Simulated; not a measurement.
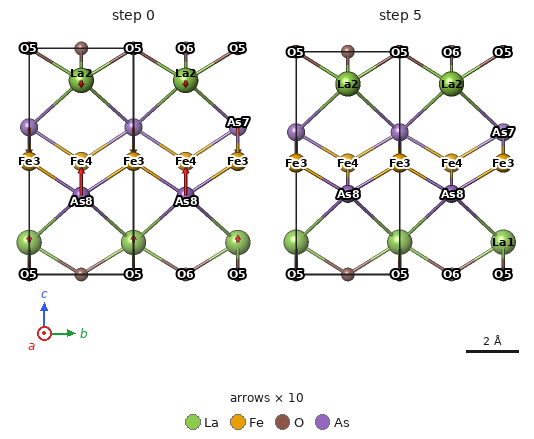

The structure of solid LaFeAsO (a generated structure, set up in P4/nmm) (coarse preliminary run) before (left) and after (right) a relaxation, at one scale. The red arrows give the displacements (the part carried along by the change of the cell is left out), 10 times their true length.

The picture is a ball-and-stick view of the cell of the calculation, repeated 1 × 2 × 1 with one cell outlined, seen along the a axis.

Method: DFT PBE, scalar-relativistic, plane waves, PAW.

Input
```yaml
crystal:
  lattice:
    - [4.04876664, 0.0, 0.0]
    - [0.0, 4.04876664, 0.0]
    - [0.0, 0.0, 8.76981919]
  atoms:
    - { symbol: La, position: [0.5, 0.0, 0.1415] }
    - { symbol: La, position: [0.0, 0.5, 0.8585] }
    - { symbol: Fe, position: [0.0, 0.0, 0.5] }
    - { symbol: Fe, position: [0.5, 0.5, 0.5] }
    - { symbol: O, position: [0.0, 0.0, 0.0] }
    - { symbol: O, position: [0.5, 0.5, 0.0] }
    - { symbol: As, position: [0.5, 0.0, 0.6512] }
    - { symbol: As, position: [0.0, 0.5, 0.3488] }
basis:
  ecutwfc: 420
kpoints:
  mp_grid: { grid: [6, 6, 2] }
hamiltonian:
  xc: pbe
scf:
  occupations: { method: gaussian, width: 0.1 }
output:
  forces: true
  stress: true
  eigenvalues: true
relax:
  adjacent_minimum: "off"
  f_tol: 0.05
  max_steps: 80
  cell: { stress_tol: 0.5 }
```

Run as
```bash
dft run input.yaml --threads 8 --pin off --max-ram 14336MiB --backend cpu --events-out ev --progress --plain --runs-dir out
```

### What changed between the two?

The largest moves relative to the cell, 0.11 Å, are those of As7 and As8. As8 goes along +c. By element the largest moves are As 0.11 Å, La 0.03 Å. Fe and O stay in place. Cell: a = b 4.049 → 4.018 Å (−0.8 %), c 8.770 → 8.645 Å (−1.4 %). Volume −2.9 %. Near-neighbour distances that change, for instance: Fe3–As7 2.420 → 2.337 Å, La1–As8 3.391 → 3.404 Å, La1–O5 2.374 → 2.369 Å. Among the angles between lasting bonds that change: As7–Fe3–As7 113.5° → 118.6°, As7–Fe3–As8 107.5° → 105.1°. The space group stays P4/nmm (No. 129). Over 3 accepted moves (5 points after the start) the energy falls by 0.220 eV per cell of the calculation. The largest force component goes from 1.3 to 0.019 eV/Å. The pressure goes from −4.47 to −0.13 GPa. The line search rejected the trial step at point 2 of the run, counted from 0. The SCF was repeated once at an unchanged geometry on a basis and grid sized afresh for the cell, which shifted the energy by 3.9 meV per cell of the calculation at most.

Limits of the set-up: an element that often carries a moment was run without spin polarisation.

Cost: the PBE cell relaxation behind this (8 atoms in its input) needed 15 s of wall time on 8 threads of Arm Neoverse V1, with a peak memory of 0.84 GiB. The host was shared, so the time is rough. The program was a development build.
